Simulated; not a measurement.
System: CsCl-type SrTe, space group Pm-3m (No. 221), 2 atoms in the cell, relaxed with r2SCAN; cubic a = 4.079 Å. Starting point: PBE, built-in PAW set, no spin polarisation, no spin-orbit coupling, 4×4×4 k mesh, 420 eV cutoff, fixed occupations. Many-body step: G0W0 with empty bands 468, screening cutoff 210 eV and frequency treatment contour deformation.

In PBE the smallest gap over these k points is 0.45 eV, with direct gaps of 0.45 eV at M, 1.62 eV at Γ and 3.92 eV at (0.25, 0.25, −0.50).

> What does G0W0 give?

Over the k points that were corrected, the smallest gap goes from 0.45 eV in PBE (direct at M) to 1.33 eV in G0W0 (direct at M), a change of +0.88 eV (+196 %). Counted from the valence top, the lowest empty level moves by +0.88 eV at M, +0.98 eV at Γ and +0.97 eV at (0.25, 0.25, −0.50): a spread of 0.10 eV on a mean of 0.94 eV, so one scissor shift describes this level well. Only two empty levels a point were corrected, so a higher one could drop under them. The quasiparticle weight (renormalisation factor) lies between 0.75 and 0.78 for the top filled and first empty levels.

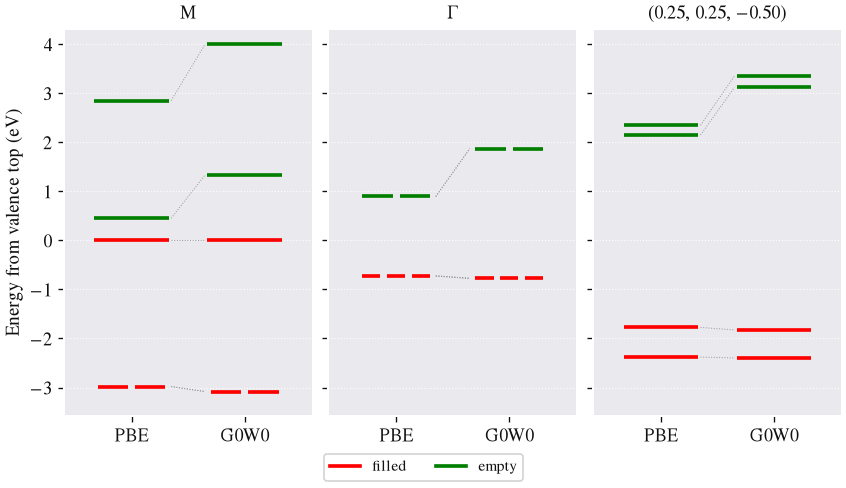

Levels at M, Γ and (0.25, 0.25, −0.50) in PBE and in G0W0, each set counted from its own valence top. Degenerate partners of corrected states are drawn at the same energy at named points, and can be missing at the others.

```csv
k point,PBE direct gap (eV),G0W0 direct gap (eV)
M,0.45,1.33
Γ,1.62,2.65
"(0.25, 0.25, −0.50)",3.92,4.94
```

The GW screening of so narrow a gap isn't settled on this k mesh. Spin-orbit coupling is left out, which matters for Te. The k mesh is thin for GW. The usual form of SrTe is rocksalt. Bands, cutoffs and mesh are finite, so these values aren't at the basis limit.

Cost: the run behind this (2 atoms in its input) took 2.6 min of wall time on 2 threads of Arm Neoverse V2, with a peak memory of 0.9 GiB. Launch command: `dft run input.yaml --threads 2 --pin off --max-ram 3686MiB --backend cpu --events-out ev --progress --plain --runs-dir out`. The host was shared with other jobs. The program was a development build.
